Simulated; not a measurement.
**Molecular dynamics, with input and output: RbBr (part 3 of 3)**

RbBr (Fm-3m, 16 atoms in the cell); DFT, r2SCAN, plane waves, PAW; cutoff 500 eV, 2×2×2 k-mesh, Fermi–Dirac smearing of 0.026 eV. The structure was built on a prototype by a generator. The run did not end well. The geometry comes from this level: r2SCAN. It belongs to a series of runs on one base structure; here: npt_langevin at 300 K.

Geometry of the input (Å; fractional positions):
```
0.0000  6.9217  6.9217
6.9217  0.0000  6.9217
6.9217  6.9217  0.0000
Rb 0.0000  0.0000  0.0000
Br 0.2500  0.2500  0.2500
Rb 0.0000  -0.0000  0.5000
Br 0.2500  0.2500  0.7500
Rb 0.0000  0.5000  -0.0000
Br 0.2500  0.7500  0.2500
Rb 0.0000  0.5000  0.5000
Br 0.2500  0.7500  0.7500
Rb 0.5000  0.0000  -0.0000
Br 0.7500  0.2500  0.2500
Rb 0.5000  0.0000  0.5000
Br 0.7500  0.2500  0.7500
Rb 0.5000  0.5000  -0.0000
Br 0.7500  0.7500  0.2500
Rb 0.5000  0.5000  0.5000
Br 0.7500  0.7500  0.7500
```

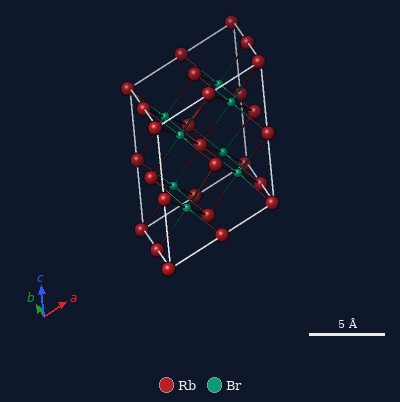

The geometry at step 21 of the log (ball-and-stick view of the cell of the calculation, seen slightly off an axis).

Trajectory as extended XYZ, continued
```
16
Lattice="0.0000 6.9358 6.9358 6.9358 0.0000 6.9358 6.9358 6.9358 0.0000" Properties=species:S:1:pos:R:3:forces:R:3 step=8 time_fs=16.0 energy=-48598.63495 temperature=266.5 pressure_GPa=0.05
Rb    0.0181   -0.0423   -0.0354   -0.0440   0.0919   0.0412
Br    3.4583    3.4493    3.5145    0.0144   0.0253  -0.0846
Rb    3.4212    3.4367    0.0215    0.0772   0.0536  -0.0013
Br    6.9555    6.9538    3.5116   -0.0404  -0.0070  -0.0895
Rb    3.4479   -0.0270    3.4560    0.0616   0.0130   0.0127
Br    6.9420    3.5075    6.9481   -0.0434  -0.1009  -0.0105
Rb    6.9205    3.4993    3.4516    0.0085  -0.0309   0.0203
Br   10.3902    6.9174    6.8883    0.0603   0.0082   0.0738
Rb    0.0134    3.4736    3.4804   -0.0517   0.0110  -0.0144
Br    3.4728    6.9587    6.9502    0.0035  -0.0517  -0.0196
Rb    3.4812    6.9424    3.4843    0.0143  -0.0019  -0.0467
Br    6.9634   10.4216    6.9239   -0.0609  -0.0430   0.0184
Rb    3.4618    3.4771    6.8959    0.0298  -0.0310   0.1084
Br    6.9821    6.9667   10.3795   -0.0577  -0.0280   0.0287
Rb    6.9588    6.9025    6.9382   -0.0223   0.0882   0.0135
Br   10.3676   10.3930   10.4363    0.0508   0.0033  -0.0504
16
Lattice="0.0000 6.9425 6.9425 6.9425 0.0000 6.9425 6.9425 6.9425 0.0000" Properties=species:S:1:pos:R:3:forces:R:3 step=11 time_fs=22.0 energy=-48598.61102 temperature=283.5 pressure_GPa=0.04
Rb    0.0221   -0.0610   -0.0491   -0.0496   0.1232   0.0475
Br    3.4559    3.4441    3.5343    0.0255   0.0390  -0.1236
Rb    3.4100    3.4316    0.0248    0.0969   0.0673   0.0012
Br    6.9701    6.9715    3.5326   -0.0628  -0.0208  -0.1248
Rb    3.4358   -0.0329    3.4510    0.0964   0.0131   0.0122
Br    6.9503    3.5231    6.9635   -0.0568  -0.1322  -0.0229
Rb    6.9208    3.5137    3.4509    0.0139  -0.0438   0.0294
Br   10.3961    6.9164    6.8696    0.0828   0.0114   0.1063
Rb    0.0198    3.4741    3.4849   -0.0714   0.0250  -0.0131
Br    3.4861    6.9714    6.9582   -0.0097  -0.0680  -0.0255
Rb    3.4889    6.9532    3.4942    0.0208  -0.0019  -0.0641
Br    6.9770   10.4333    6.9305   -0.0738  -0.0504   0.0203
Rb    3.4632    3.4782    6.8854    0.0401  -0.0336   0.1531
Br    7.0094    6.9788   10.3763   -0.0810  -0.0300   0.0465
Rb    6.9757    6.9035    6.9434   -0.0311   0.1056   0.0242
Br   10.3685   10.4058   10.4567    0.0595  -0.0041  -0.0668
16
Lattice="0.0000 6.9464 6.9464 6.9464 0.0000 6.9464 6.9464 6.9464 0.0000" Properties=species:S:1:pos:R:3:forces:R:3 step=13 time_fs=26.0 energy=-48598.59141 temperature=277.9 pressure_GPa=0.03
Rb    0.0246   -0.0729   -0.0604   -0.0508   0.1419   0.0531
Br    3.4528    3.4390    3.5475    0.0346   0.0507  -0.1525
Rb    3.4025    3.4307    0.0244    0.1108   0.0700   0.0065
Br    6.9798    6.9831    3.5446   -0.0788  -0.0305  -0.1462
Rb    3.4282   -0.0339    3.4457    0.1168   0.0084   0.0134
Br    6.9553    3.5341    6.9746   -0.0649  -0.1543  -0.0325
Rb    6.9216    3.5219    3.4521    0.0144  -0.0490   0.0317
Br   10.3999    6.9159    6.8561    0.0980   0.0136   0.1263
Rb    0.0228    3.4758    3.4871   -0.0837   0.0316  -0.0108
Br    3.4984    6.9758    6.9632   -0.0231  -0.0705  -0.0316
Rb    3.4940    6.9586    3.5008    0.0259  -0.0017  -0.0750
Br    6.9859   10.4394    6.9336   -0.0824  -0.0534   0.0230
Rb    3.4647    3.4806    6.8785    0.0455  -0.0390   0.1833
Br    7.0258    6.9875   10.3721   -0.0931  -0.0326   0.0599
Rb    6.9873    6.9032    6.9463   -0.0360   0.1201   0.0287
Br   10.3669   10.4116   10.4694    0.0667  -0.0053  -0.0773
16
Lattice="0.0000 6.9527 6.9527 6.9527 0.0000 6.9527 6.9527 6.9527 0.0000" Properties=species:S:1:pos:R:3:forces:R:3 step=16 time_fs=32.0 energy=-48598.55763 temperature=246.8 pressure_GPa=0.01
Rb    0.0299   -0.0894   -0.0742   -0.0558   0.1711   0.0569
Br    3.4542    3.4352    3.5684    0.0388   0.0606  -0.1988
Rb    3.3922    3.4273    0.0228    0.1314   0.0796   0.0140
Br    6.9959    7.0011    3.5592   -0.1034  -0.0440  -0.1717
Rb    3.4168   -0.0390    3.4408    0.1476   0.0072   0.0118
Br    6.9642    3.5520    6.9922   -0.0764  -0.1881  -0.0492
Rb    6.9196    3.5312    3.4523    0.0259  -0.0548   0.0393
Br   10.4069    6.9209    6.8378    0.1184   0.0094   0.1547
Rb    0.0297    3.4813    3.4878   -0.0991   0.0374   0.0016
Br    3.5164    6.9813    6.9711   -0.0402  -0.0719  -0.0369
Rb    3.5035    6.9665    3.5141    0.0313   0.0012  -0.0938
Br    6.9966   10.4551    6.9455   -0.0901  -0.0683   0.0141
Rb    3.4678    3.4844    6.8701    0.0501  -0.0462   0.2294
Br    7.0505    6.9977   10.3678   -0.1076  -0.0330   0.0771
Rb    7.0044    6.9011    6.9484   -0.0415   0.1489   0.0390
Br   10.3697   10.4207   10.4868    0.0706  -0.0089  -0.0876
16
Lattice="0.0000 6.9651 6.9651 6.9651 0.0000 6.9651 6.9651 6.9651 0.0000" Properties=species:S:1:pos:R:3:forces:R:3 step=19 time_fs=38.0 energy=-48598.51986 temperature=236.7 pressure_GPa=-0.03
Rb    0.0368   -0.1014   -0.0924   -0.0661   0.1909   0.0638
Br    3.4602    3.4313    3.5876    0.0361   0.0735  -0.2290
Rb    3.3873    3.4291    0.0221    0.1476   0.0866   0.0159
Br    7.0150    7.0214    3.5739   -0.1292  -0.0501  -0.1890
Rb    3.4042   -0.0436    3.4388    0.1776   0.0031   0.0121
Br    6.9808    3.5688    7.0149   -0.0877  -0.2107  -0.0629
Rb    6.9155    3.5461    3.4529    0.0521  -0.0675   0.0501
Br   10.4199    6.9337    6.8258    0.1431   0.0066   0.1798
Rb    0.0382    3.4902    3.4937   -0.1146   0.0379   0.0120
Br    3.5328    6.9939    6.9875   -0.0473  -0.0720  -0.0457
Rb    3.5149    6.9779    3.5329    0.0330   0.0105  -0.1105
Br    7.0131   10.4798    6.9672   -0.0917  -0.0789  -0.0007
Rb    3.4773    3.4952    6.8723    0.0493  -0.0568   0.2641
Br    7.0774    7.0098   10.3753   -0.1147  -0.0285   0.0865
Rb    7.0315    6.9054    6.9564   -0.0560   0.1722   0.0499
Br   10.3828   10.4408   10.5146    0.0686  -0.0167  -0.0965
16
Lattice="0.0000 6.9744 6.9744 6.9744 0.0000 6.9744 6.9744 6.9744 0.0000" Properties=species:S:1:pos:R:3:forces:R:3 step=21 time_fs=42.0 energy=-48598.49023 temperature=276.9 pressure_GPa=-0.05
Rb    0.0402   -0.1102   -0.1043   -0.0703   0.2012   0.0683
Br    3.4645    3.4287    3.6020    0.0341   0.0825  -0.2504
Rb    3.3829    3.4332    0.0191    0.1623   0.0838   0.0200
Br    7.0268    7.0353    3.5856   -0.1460  -0.0522  -0.2018
Rb    3.3940   -0.0443    3.4384    0.1984  -0.0038   0.0122
Br    6.9955    3.5820    7.0321   -0.1001  -0.2272  -0.0713
Rb    6.9132    3.5573    3.4546    0.0693  -0.0779   0.0547
Br   10.4286    6.9422    6.8203    0.1631   0.0072   0.1933
Rb    0.0440    3.4979    3.4992   -0.1257   0.0365   0.0184
Br    3.5436    7.0019    7.0013   -0.0518  -0.0690  -0.0551
Rb    3.5232    6.9846    3.5435    0.0312   0.0193  -0.1148
Br    7.0237   10.4952    6.9821   -0.0886  -0.0815  -0.0085
Rb    3.4873    3.5034    6.8749    0.0437  -0.0634   0.2889
Br    7.0951    7.0185   10.3850   -0.1171  -0.0249   0.0883
Rb    7.0526    6.9094    6.9619   -0.0717   0.1889   0.0628
Br   10.3908   10.4546   10.5360    0.0693  -0.0195  -0.1050
16
Lattice="0.0000 6.9886 6.9886 6.9886 0.0000 6.9886 6.9886 6.9886 0.0000" Properties=species:S:1:pos:R:3:forces:R:3 step=24 time_fs=48.0 energy=-48598.44179 temperature=260.1 pressure_GPa=-0.10
Rb    0.0387   -0.1229   -0.1206   -0.0680   0.2125   0.0747
Br    3.4701    3.4207    3.6209    0.0346   0.1002  -0.2846
Rb    3.3741    3.4398    0.0103    0.1883   0.0792   0.0304
Br    7.0428    7.0540    3.6041   -0.1652  -0.0516  -0.2233
Rb    3.3836   -0.0435    3.4366    0.2199  -0.0175   0.0126
Br    7.0191    3.5983    7.0618   -0.1241  -0.2458  -0.0830
Rb    6.9148    3.5764    3.4618    0.0870  -0.0979   0.0530
Br   10.4420    6.9601    6.8143    0.1882   0.0019   0.2072
Rb    0.0518    3.5100    3.5135   -0.1415   0.0317   0.0205
Br    3.5579    7.0159    7.0212   -0.0593  -0.0696  -0.0710
Rb    3.5346    6.9905    3.5572    0.0283   0.0367  -0.1175
Br    7.0370   10.5166    7.0036   -0.0806  -0.0818  -0.0146
Rb    3.5040    3.5131    6.8736    0.0309  -0.0664   0.3341
Br    7.1233    7.0316   10.4018   -0.1223  -0.0207   0.0865
Rb    7.0812    6.9143    6.9655   -0.0925   0.2132   0.0938
Br   10.3991   10.4762   10.5676    0.0761  -0.0242  -0.1189
16
Lattice="0.0000 7.0006 7.0006 7.0006 0.0000 7.0006 7.0006 7.0006 0.0000" Properties=species:S:1:pos:R:3:forces:R:3 step=27 time_fs=54.0 energy=-48598.39846 temperature=200.1 pressure_GPa=-0.15
Rb    0.0338   -0.1335   -0.1368   -0.0595   0.2213   0.0842
Br    3.4758    3.4108    3.6332    0.0298   0.1189  -0.3071
Rb    3.3687    3.4476    0.0001    0.2050   0.0726   0.0429
Br    7.0577    7.0725    3.6192   -0.1841  -0.0520  -0.2386
Rb    3.3735   -0.0422    3.4357    0.2391  -0.0315   0.0124
Br    7.0390    3.6092    7.0883   -0.1434  -0.2521  -0.0917
Rb    6.9126    3.5963    3.4687    0.1068  -0.1174   0.0497
Br   10.4562    6.9782    6.8135    0.2039  -0.0044   0.2119
Rb    0.0544    3.5240    3.5303   -0.1475   0.0242   0.0144
Br    3.5725    7.0296    7.0373   -0.0681  -0.0732  -0.0820
Rb    3.5460    6.9968    3.5697    0.0254   0.0487  -0.1196
Br    7.0449   10.5327    7.0206   -0.0687  -0.0774  -0.0161
Rb    3.5219    3.5211    6.8712    0.0152  -0.0664   0.3703
Br    7.1508    7.0432   10.4197   -0.1296  -0.0164   0.0789
Rb    7.1047    6.9212    6.9683   -0.1057   0.2257   0.1231
Br   10.4039   10.4914   10.5951    0.0813  -0.0206  -0.1326
16
Lattice="0.0000 7.0080 7.0080 7.0080 0.0000 7.0080 7.0080 7.0080 0.0000" Properties=species:S:1:pos:R:3:forces:R:3 step=29 time_fs=58.0 energy=-48598.37105 temperature=208.2 pressure_GPa=-0.17
Rb    0.0299   -0.1396   -0.1474   -0.0520   0.2253   0.0930
Br    3.4796    3.4058    3.6404    0.0258   0.1296  -0.3198
Rb    3.3645    3.4550   -0.0074    0.2174   0.0652   0.0536
Br    7.0691    7.0851    3.6266   -0.1991  -0.0529  -0.2438
Rb    3.3677   -0.0408    3.4349    0.2520  -0.0397   0.0116
Br    7.0524    3.6173    7.1066   -0.1589  -0.2536  -0.0988
Rb    6.9098    3.6106    3.4756    0.1215  -0.1308   0.0449
Br   10.4663    6.9919    6.8137    0.2085  -0.0101   0.2136
Rb    0.0547    3.5342    3.5411   -0.1487   0.0171   0.0108
Br    3.5823    7.0382    7.0462   -0.0744  -0.0753  -0.0880
Rb    3.5535    7.0006    3.5758    0.0239   0.0565  -0.1186
Br    7.0476   10.5420    7.0309   -0.0604  -0.0733  -0.0140
Rb    3.5323    3.5236    6.8701    0.0058  -0.0618   0.3916
Br    7.1680    7.0476   10.4347   -0.1338  -0.0093   0.0682
Rb    7.1165    6.9281    6.9710   -0.1096   0.2307   0.1398
Br   10.4077   10.5007   10.6135    0.0818  -0.0177  -0.1439
16
Lattice="0.0000 7.0196 7.0196 7.0196 0.0000 7.0196 7.0196 7.0196 0.0000" Properties=species:S:1:pos:R:3:forces:R:3 step=32 time_fs=64.0 energy=-48598.33653 temperature=178.7 pressure_GPa=-0.22
Rb    0.0255   -0.1459   -0.1606   -0.0447   0.2244   0.1045
Br    3.4895    3.4010    3.6491    0.0162   0.1414  -0.3298
Rb    3.3603    3.4668   -0.0204    0.2245   0.0569   0.0716
Br    7.0846    7.1078    3.6357   -0.2151  -0.0614  -0.2461
Rb    3.3607   -0.0398    3.4317    0.2667  -0.0482   0.0188
Br    7.0653    3.6258    7.1411   -0.1657  -0.2431  -0.1163
Rb    6.9089    3.6285    3.4833    0.1387  -0.1429   0.0433
Br   10.4835    7.0113    6.8195    0.2091  -0.0163   0.2070
Rb    0.0578    3.5474    3.5573   -0.1494   0.0121   0.0109
Br    3.5934    7.0542    7.0583   -0.0796  -0.0807  -0.0964
Rb    3.5650    7.0086    3.5817    0.0196   0.0651  -0.1160
Br    7.0496   10.5541    7.0498   -0.0450  -0.0604  -0.0177
Rb    3.5515    3.5294    6.8714   -0.0135  -0.0575   0.4130
Br    7.1919    7.0565   10.4591   -0.1378  -0.0033   0.0520
Rb    7.1317    6.9441    6.9760   -0.1101   0.2243   0.1609
Br   10.4107   10.5145   10.6404    0.0862  -0.0105  -0.1600
```

Outcome

| quantity | value |
| --- | --- |
| outcome | stopped at the time limit |
| mean temperature over the second half | 231 K |
| trajectory | 32 steps, 64 fs |
| ensemble | npt_langevin |
| temperature in the input | 300 K |
| time step | 2.0 fs |
| space group of the start (tolerance 0.01 Å) | Fm-3m (225) |
| hardware | 4 threads of Arm Neoverse V2, 112 GiB of memory available, shared host |
| wall time | 7.6 min (CPU time 30 min) |
| peak memory | 3.1 GiB |

Diagnosis

The run was cut off by its time limit, so the output is incomplete.
